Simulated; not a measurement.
## Run report: WTe$_{2}$, single-point calculation (part 1 of 2)

System: WTe$_{2}$ (P6₃/mmc, 6 atoms in the cell).
Method: DFT, PBE, plane waves, PAW, no spin polarisation.

The structure was built on a prototype by a generator. The geometry comes from this level: r2scan-rvv10. Figures and captions count atoms from 1; the log counts them from 0 in places.

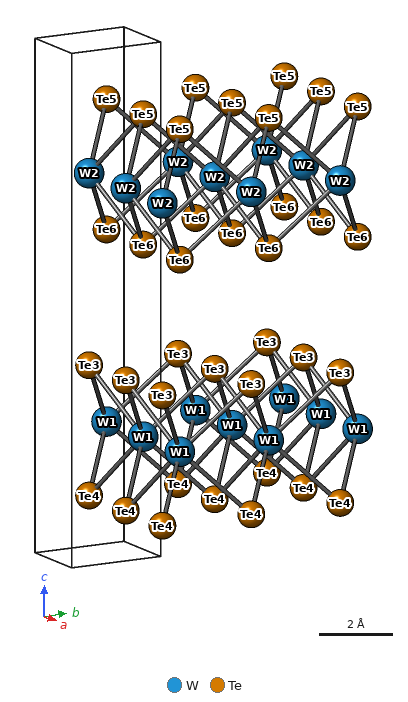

Figure 1. The structure as given in the input (ball-and-stick view of the cell of the calculation, repeated 3 × 3 × 1, seen slightly off an axis; atoms are numbered from 1 in the order of the input).

Key numbers

| quantity | value |
| --- | --- |
| outcome | converged |
| space group (tolerance 0.01 Å) | P6₃/mmc (194) |
| electrons treated | 92 |
| free energy | −48689.8303 eV |
| Fermi energy | 12.456 eV |
| gap on the k-point mesh | 0.97 eV |
| pressure | 2.44 GPa |
| largest force (length of the vector) | 0.273 eV/Å |
| hardware | 4 threads of Arm Neoverse N1, 98 GiB of memory available, shared host |
| wall time | 4 s (CPU time 14 s) |
| peak memory | 0.55 GiB |

Remarks

Spin–orbit coupling is left out, which matters for W.

Input file
```yaml
crystal:
  lattice:
    - [3.5393355524, 0.0, 0.0]
    - [-1.7696677762, 3.0651545009, 0.0]
    - [0.0, 0.0, 14.2055286971]
  atoms:
    - { symbol: W, position: [0.3333333333, 0.6666666667, 0.25] }
    - { symbol: W, position: [0.6666666667, 0.3333333333, 0.75] }
    - { symbol: Te, position: [0.6666666667, 0.3333333333, 0.376674115] }
    - { symbol: Te, position: [0.6666666667, 0.3333333333, 0.123325885] }
    - { symbol: Te, position: [0.3333333333, 0.6666666667, 0.876674115] }
    - { symbol: Te, position: [0.3333333333, 0.6666666667, 0.623325885] }
kpoints:
  mp_grid: { grid: [6, 6, 2] }
hamiltonian:
  xc: pbe
scf:
  occupations: { method: fixed }
  n_extra_bands: 5
output:
  forces: true
  stress: true
  eigenvalues: true
  write_density: true
  write_potential: true
  elf: true
  volumetric_format: npy
```

Command:
```bash
dft run input.yaml --threads 4 --pin off --max-ram 4608MiB --backend cpu --events-out ev --progress --plain --runs-dir out
```

What the program printed
```
scf.n_extra_bands = 5 over 46 filled bands (N_el = 92.0): the run solves 51 bands
Engine: dft, aarch64-unknown-linux-gnu
Pseudopotentials: kind: paw
Pseudopotential: W, paw, valence charge 14, recommended cutoff 420 eV (normal), W.paw
Pseudopotential: Te, paw, valence charge 16, recommended cutoff 420 eV (normal), Te.paw
Functional definition: PBE
  parameter kappa = 0.804
  parameter beta = 0.06672455060314922
  exchange = pbe_x(kappa = kappa, mu = beta*pi^2/3)
  correlation = pbe_c(beta = beta)
Crystal: 6 atoms, lattice volume = 154.110 Å³
Basis set: ecut = 420 eV, 2981 PW (Γ), exchange–correlation on 48×48×192 points (8 copies of the dense FFT grid, shifted against one another)
Bands: 51, of which v1, the nominal top of the filled ones, is band 46 counted from 1 (45 counted from 0)
Symmetry: 24 space group operations
Space group: P63/mmc (ITA 194), of the structure as read, at distance tolerance 5.4e-5 Å
k-points: 14 of 72
Non-local potential: W, projectors of the file, l = 0: 3, l = 1: 2, l = 2: 2, l = 3: 1
Non-local potential: Te, projectors of the file, l = 0: 2, l = 1: 2, l = 2: 2, l = 3: 2
PAW form: soft (Blöchl's): semilocal exchange-correlation on the pseudo side does not see the compensation charge
PAW one-centre angular grid: W, 590 points (default); XC on 64 Gauss nodes
PAW one-centre angular grid: Te, 590 points (default); XC on 64 Gauss nodes
Initial density: superposition of atomic densities (neutral atoms: chi_scale 0, normalization atom), corrected by the library's trained network
Initial wavefunctions: pseudopotential atomic-orbital guess
Functional: x = pbe(κ = 0.804, μ = 0.2195149727645171), c = pbe(β = 0.06672455060314922)
SCF iter   1: F=—  HF=-48689.817764 eV  |F-HF|=—  |Δ(HF+E_count)|=         —  Δρ=3.93e-3  dr2=7.53e-3  ethr=1.77e-3  ⟨swp⟩=5.3  Hψ=2734  notcnv=0  defer=31
preconditioner: auto → Resta (q_TF=auto, 2.504 Å⁻¹)  ε∞=8.2  [insulator: Δε(μ)=0.975 eV  Ē_g=6.665 eV  n_scr=52 (ndim 8)  ℏωp=17.9 eV  f_vac=0.030  ε∞_Penn≈8.2]
SCF iter   2: F=—  HF=-48689.825697 eV  |F-HF|=—  |Δ(HF+E_count)|=   7.93e-3  Δρ=2.30e-3  dr2=2.69e-3  ethr=8.18e-6  ⟨swp⟩=2.4  Hψ=1449  notcnv=0  defer=42
SCF iter   3: F=—  HF=-48689.830223 eV  |F-HF|=—  |Δ(HF+E_count)|=   4.53e-3  Δρ=2.41e-4  dr2=1.56e-4  ethr=2.92e-6  ⟨swp⟩=2.0  Hψ=983  notcnv=0  defer=40
SCF iter   4: F=—  HF=-48689.830272 eV  |F-HF|=—  |Δ(HF+E_count)|=   4.92e-5  Δρ=1.17e-4  dr2=3.49e-5  ethr=1.69e-7  ⟨swp⟩=2.0  Hψ=889  notcnv=0  defer=38
SCF iter   5: F=—  HF=-48689.830258 eV  |F-HF|=—  |Δ(HF+E_count)|=   1.38e-5  Δρ=5.36e-5  dr2=6.91e-6  ethr=3.79e-8  ⟨swp⟩=2.0  Hψ=904  notcnv=0  defer=26
SCF iter   6: F=—  HF=-48689.830269 eV  |F-HF|=—  |Δ(HF+E_count)|=   1.10e-5  Δρ=1.67e-5  dr2=4.37e-7  ethr=7.51e-9  ⟨swp⟩=2.0  Hψ=949  notcnv=0  defer=29
SCF iter   7: F=-48689.830270 eV  HF=-48689.830270 eV  |F-HF|=4.87e-10  |Δ(HF+E_count)|=   3.88e-7  Δρ=6.38e-6  dr2=8.49e-8  ethr=1.09e-10  ⟨swp⟩=15.7  Hψ=5622  notcnv=0
SCF 1 converged in 7 iterations: F = -48689.830270 eV  dr2 = 8.49e-8
  greatest PAW one-centre occupation: 0.999 electrons in one spin orbital (limit 2), on the W atom at site 1 (counted from 0), in its partial waves of l = 0
```

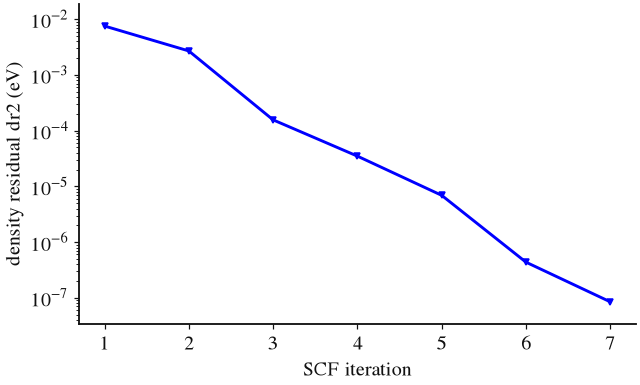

Figure 2. Convergence of the self-consistent field: density residual dr2 against the SCF iteration. The residual falls at every step.

```
SCF converged after 7 iterations
Free energy (F): -48689.830270 eV
Harris-Foulkes:  -48689.830270 eV  (|F-HF|=4.87e-10)
Internal energy: -48689.830270 eV  (E = F + TS)
E sigma→0 (E₀):  -48689.830270 eV
Fermi energy:    12.455644 eV
--- Per-component energies (eV) ---
  E_band       = -1246.175053
  E_kinetic    = 1626.942835
  E_local      = -7336.781356  (includes V_loc(G=0)·N_el)
  E_nonlocal   = -1236.485192
  E_hartree    = 4184.864687
  E_xc         = -1032.039296
  E_vxc        = -895.767360  (∫ρ·V_xc dr)
  E_paw        = -35777.006627  (= ΣΔE_a)
  E_vpaw       = -1773.812590  (= ΣTr[D̂ρ^β])
  E_aug_tail   = -0.000783  (compensation charges beyond the density's cutoff)
  E_ewald      = -9119.324536
  E_smearing   = -0.000000  (= −TS)
  E_closure    = -0.000000  (closes the sum)
  Σ components = -48689.830270   (vs F -48689.830270, Δ=0.00e0)
--- Forces (eV/Å), atoms counted from 1 ---
  atom   1  W      0.00000000    -0.00000000     0.00000000
  atom   2  W      0.00000000     0.00000000    -0.00000000
  atom   3  Te    -0.00000000     0.00000000     0.27314530
  atom   4  Te     0.00000000     0.00000000    -0.27314530
  atom   5  Te     0.00000000    -0.00000000     0.27314530
  atom   6  Te     0.00000000    -0.00000000    -0.27314530
  max |Σ_I F_I| component: 5.55e-17 eV/Å
--- Stress (GPa, compression-positive) ---
        1.984116       0.000000      -0.000000
       -0.000000       1.984116       0.000000
       -0.000000       0.000000       3.348018
  P = ⅓ Tr σ = 2.4387 GPa (24.387 kbar)
--- Band table (eV; the first three rows and the last of 14) ---
  k-point 0: bands = ["-61.4864", "-61.4864", "-25.7521", "-25.7521", "-25.7324", "-25.7324", "-25.7324", "-25.7324", "-24.2764", "-24.2764", "-24.2762", "-24.2762", "-24.2640", "-24.2640", "-24.2640", "-24.2640", "-24.2183", "-24.2183", "-24.2174", "-24.2174", "-24.2096", "-24.2085", "-24.2044", "-24.2044", "-24.2037", "-24.2037", "-24.1999", "-24.1988", "-0.8641", "-0.6459", "0.2492", "0.6442", "6.1371", "7.2409", "9.3248", "10.4799", "10.4799", "10.4935", "10.4935", "11.4037", "11.4037", "11.4375", "11.4375", "11.4697", "11.8072", "12.4297", "15.3962", "15.3962", "15.4879", "15.4879", "15.6248"]
  k-point 1: bands = ["-61.4864", "-61.4864", "-25.7521", "-25.7521", "-25.7324", "-25.7324", "-25.7324", "-25.7324", "-24.2763", "-24.2763", "-24.2763", "-24.2763", "-24.2640", "-24.2640", "-24.2640", "-24.2640", "-24.2179", "-24.2179", "-24.2179", "-24.2179", "-24.2091", "-24.2091", "-24.2040", "-24.2040", "-24.2040", "-24.2040", "-24.1993", "-24.1993", "-0.7703", "-0.7703", "0.4587", "0.4587", "6.5915", "6.5915", "10.3001", "10.3001", "10.4866", "10.4866", "10.4866", "10.4866", "11.4206", "11.4206", "11.4206", "11.4206", "12.2958", "12.2958", "15.4242", "15.4242", "15.4242", "15.4242", "15.7484"]
  k-point 2: bands = ["-61.4856", "-61.4856", "-25.7574", "-25.7573", "-25.7543", "-25.7542", "-25.7393", "-25.7393", "-24.2714", "-24.2713", "-24.2713", "-24.2712", "-24.2669", "-24.2669", "-24.2612", "-24.2611", "-24.2189", "-24.2178", "-24.2135", "-24.2126", "-24.2118", "-24.2109", "-24.2029", "-24.2020", "-24.2017", "-24.2011", "-24.1972", "-24.1962", "-0.4649", "-0.2487", "0.5204", "0.8846", "6.5932", "7.6772", "9.1164", "9.4952", "9.5565", "10.2451", "10.7866", "10.8230", "10.8905", "10.9445", "11.0934", "11.5110", "11.9306", "11.9817", "14.2900", "14.6888", "14.6970", "14.9319", "14.9517"]
  k-point 13: bands = ["-61.4827", "-61.4827", "-25.8045", "-25.8045", "-25.7899", "-25.7899", "-25.7751", "-25.7751", "-24.2657", "-24.2657", "-24.2645", "-24.2645", "-24.2620", "-24.2620", "-24.2507", "-24.2507", "-24.2241", "-24.2241", "-24.2234", "-24.2234", "-24.1923", "-24.1923", "-24.1916", "-24.1916", "-24.1877", "-24.1877", "-24.1856", "-24.1856", "1.7318", "1.7318", "1.9871", "1.9871", "7.2822", "7.2822", "7.5344", "7.5344", "8.2370", "8.2370", "8.7343", "8.7343", "9.4640", "9.4640", "10.3926", "10.3926", "12.3132", "12.3132", "13.4282", "13.4282", "14.3803", "14.3803", "15.1907"]
```

File rho_z.tsv
```
# z_ang	rho[e/angstrom^3]
# format = dft-planar-average/11
# lattice	3.539335552	0.000000000	0.000000000
# lattice	-1.769667776	3.065154501	0.000000000
# lattice	0.000000000	0.000000000	14.205528697
# sites	6
# site	74	0.000000000	2.043436334	3.551382174
# site	74	1.769667776	1.021718167	10.654146523
# site	52	1.769667776	1.021718167	5.350854950
# site	52	1.769667776	1.021718167	1.751909398
# site	52	0.000000000	2.043436334	12.453619299
# site	52	0.000000000	2.043436334	8.854673747
0.000000	4.434773e-2
0.147974	4.786917e-2
0.295949	5.858183e-2
0.443923	7.787819e-2
0.591897	1.071525e-1
0.739871	1.486080e-1
0.887846	2.033617e-1
1.035820	2.904673e-1
1.183794	4.598556e-1
1.331768	7.342896e-1
1.479743	1.057332e0
1.627717	1.314327e0
1.775691	1.397921e0
1.923665	1.274245e0
2.071640	1.004947e0
2.219614	7.096316e-1
2.367588	4.950618e-1
2.515562	3.976542e-1
2.663537	3.897979e-1
2.811511	4.501801e-1
2.959485	5.793803e-1
3.107459	7.478255e-1
3.255434	8.924400e-1
3.403408	9.707268e-1
3.551382	9.913933e-1
3.699356	9.707268e-1
3.847331	8.924400e-1
3.995305	7.478255e-1
4.143279	5.793803e-1
4.291253	4.501801e-1
4.439228	3.897979e-1
4.587202	3.976542e-1
4.735176	4.950618e-1
4.883150	7.096316e-1
5.031125	1.004947e0
5.179099	1.274245e0
5.327073	1.397921e0
5.475048	1.314327e0
5.623022	1.057332e0
5.770996	7.342896e-1
5.918970	4.598556e-1
6.066945	2.904673e-1
6.214919	2.033617e-1
6.362893	1.486080e-1
6.510867	1.071525e-1
6.658842	7.787819e-2
6.806816	5.858183e-2
6.954790	4.786917e-2
7.102764	4.434773e-2
7.250739	4.786917e-2
7.398713	5.858183e-2
7.546687	7.787819e-2
7.694661	1.071525e-1
7.842636	1.486080e-1
7.990610	2.033617e-1
8.138584	2.904673e-1
8.286558	4.598556e-1
8.434533	7.342896e-1
8.582507	1.057332e0
8.730481	1.314327e0
```
